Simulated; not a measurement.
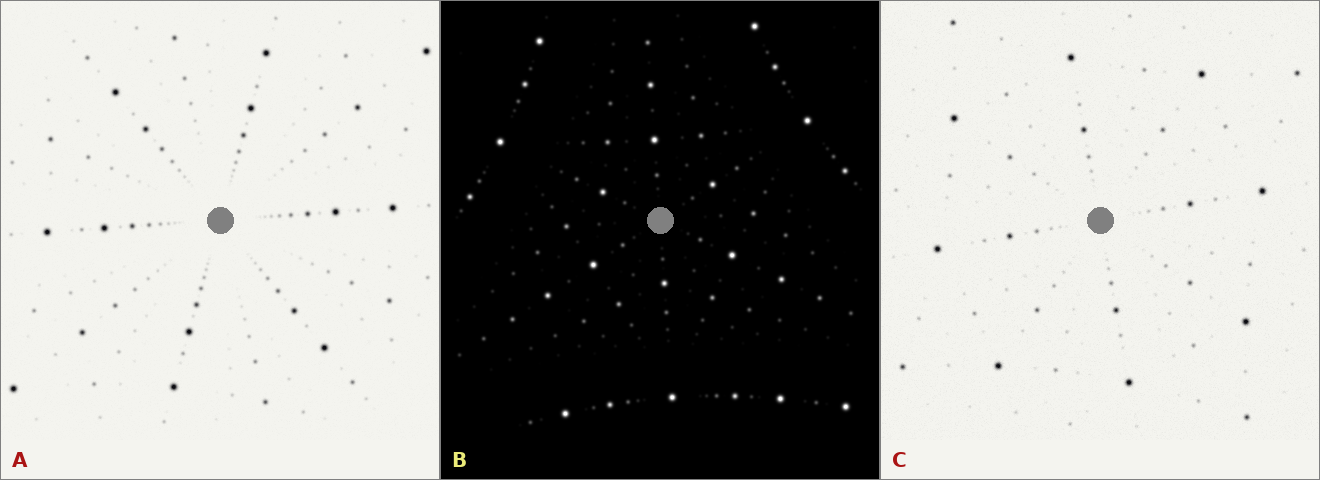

Simulated back-reflection Laue patterns (white X-rays, 0.45 to 2.2 Å, flat plate covering ±45° about the beam, kinematic intensities, seen from the source). Crystal: Hf, space group Im-3m (No. 229), a = 3.54 Å. Structure: the input geometry of an electronic-structure calculation (not necessarily at equilibrium); the starting structure was generated, so it need not be a known form of this composition.

```
Hf
1.0
     3.54381    0.00000    0.00000
     0.00000    3.54381    0.00000
     0.00000    0.00000    3.54381
Hf
2
Direct
  0.00000 0.00000 0.00000
  0.50000 0.50000 0.50000
```

**The directions [001], [110], [111] point towards the source, in some order. Which is which?**

A: [110], symmetry 2mm (a twofold axis with two mirror lines). B: [111], symmetry 3m (a threefold axis with three mirror lines). C: [001], symmetry 4mm (a fourfold axis with mirror lines). The Laue class is m-3m.

Timing: the PBE single point behind this took 8.9 s (wall time) on 2 threads (processor not recorded). The program was a development build.
